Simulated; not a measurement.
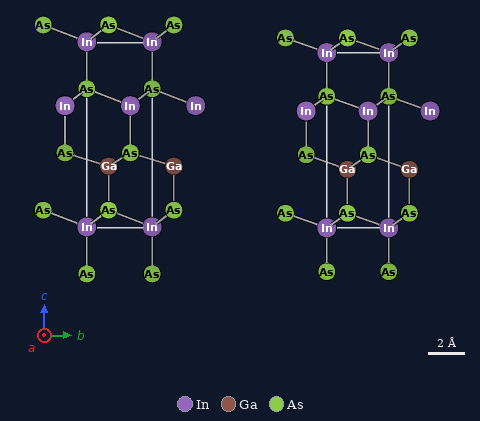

Two geometries of solid In$_{2}$GaAs$_{3}$ (a generated structure, set up in P3m1) (coarse preliminary run), drawn at one scale. One is the start of a relaxation, the other its converged end. A ball-and-stick model of the cell of the calculation, seen along the a axis.

Theory: DFT PBE, scalar-relativistic, plane waves, PAW. (plane-wave cutoff 420 eV; k-point mesh 6 × 6 × 2; occupations gaussian; smearing width 0.1 eV; no spin polarisation; cell and atoms relaxed; force threshold 0.04 eV/Å; at most 70 steps)

**Which one is relaxed?**

The left one is the relaxed one. The atom that moves furthest relative to the cell is an As atom (0.13 Å along +c). Largest moves by element: As 0.13 Å, In 0.07 Å. Ga stays in place. Cell: a = b 4.052 → 4.274 Å (+5.5 %), c 9.926 → 10.486 Å (+5.6 %). Volume +17.5 %. Some distances before and after: As–In 2.482 → 2.678 Å, As–In 2.482 → 2.646 Å, As–Ga 2.482 → 2.580 Å, As–Ga 2.482 → 2.489 Å. Among the angles between lasting bonds that change: As–Ga–As 109.5° → 106.9°, In–As–Ga 109.5° → 106.9°, Ga–As–Ga 109.5° → 111.9°. The space group stays P3m1 (No. 156). After 3 accepted moves (4 points after the start) the energy has fallen by 171 meV per atom. Largest force component: 1.5 eV/Å at the start, 0.0078 eV/Å at the end. The pressure goes from 12.85 to 0.05 GPa. At 1 point the geometry stayed and the basis and grid were re-selected for the new cell (energy shift of 1.0 meV per atom at most each time). The run took 96 s on 1 thread of AMD EPYC (Zen 3), with other jobs on the host, peak memory 0.47 GiB.
